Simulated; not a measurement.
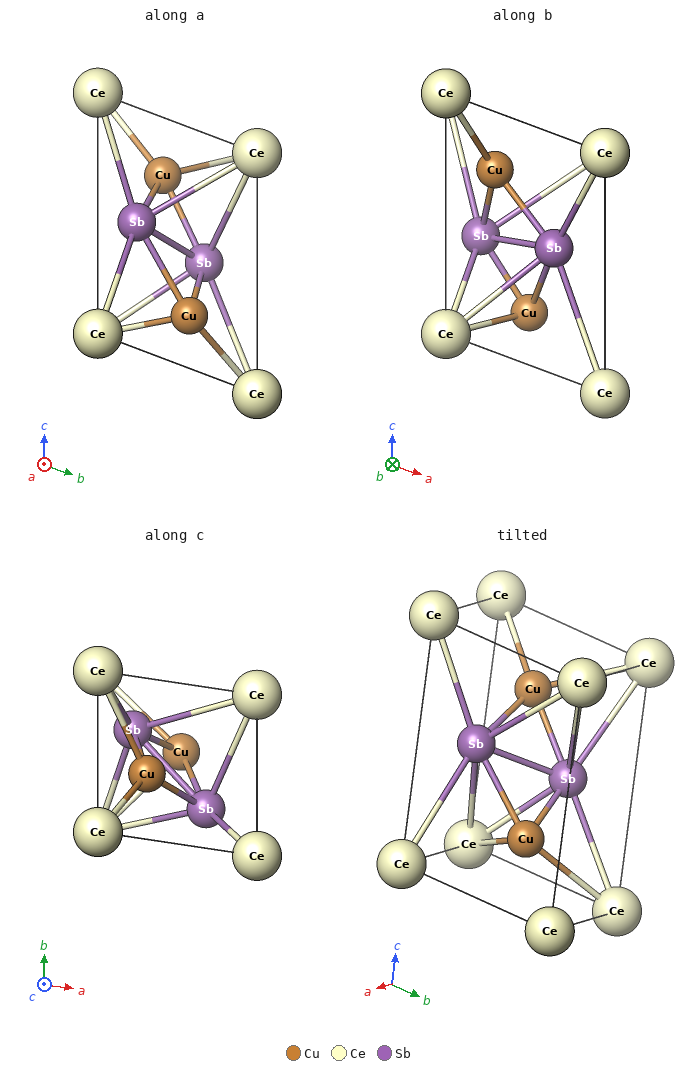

A ball-and-stick rendering, viewed along the a axis, along the b axis, along the c axis and slightly off an axis. Thin lines show the unit cell, with boundary atoms drawn in all their periodic places.

Lattice parameters: a = 4.3271 Å, b = 4.3399 Å, c = 6.4818 Å, α = 109.044°, β = 108.777°, γ = 91.593°.

Q: Write down what is shown as a CIF in P1 with every atom of the cell, with free fractional coordinates to two decimals.

A:
```cif
data_structure
_symmetry_space_group_name_H-M 'P 1'
_symmetry_Int_Tables_number 1
_cell_length_a 4.3271
_cell_length_b 4.3399
_cell_length_c 6.4818
_cell_angle_alpha 109.044
_cell_angle_beta 108.777
_cell_angle_gamma 91.593
_cell_volume 107.73
loop_
_atom_site_label
_atom_site_type_symbol
_atom_site_fract_x
_atom_site_fract_y
_atom_site_fract_z
_atom_site_occupancy
Cu1 Cu 0.31 0.41 0.76 1
Cu2 Cu 0.52 0.57 0.22 1
Ce1 Ce 0.00 0.00 0.00 1
Sb1 Sb 0.68 0.24 0.52 1
Sb2 Sb 0.22 0.67 0.46 1
```

The picture shows a generated cell, made by substituting some atoms of a known structure, with the atoms shaken; the geometry isn't optimised. An electronic-structure calculation with the program was run on it.

At this level of theory the cell isn't at rest (compressed, at 8 GPa), so its distances can differ from those at equilibrium, the more so the softer the solid.

Time and hardware: the run behind this (5 atoms in its input) took 6.8 min (wall time) on one thread (processor not recorded). The program was a development build.
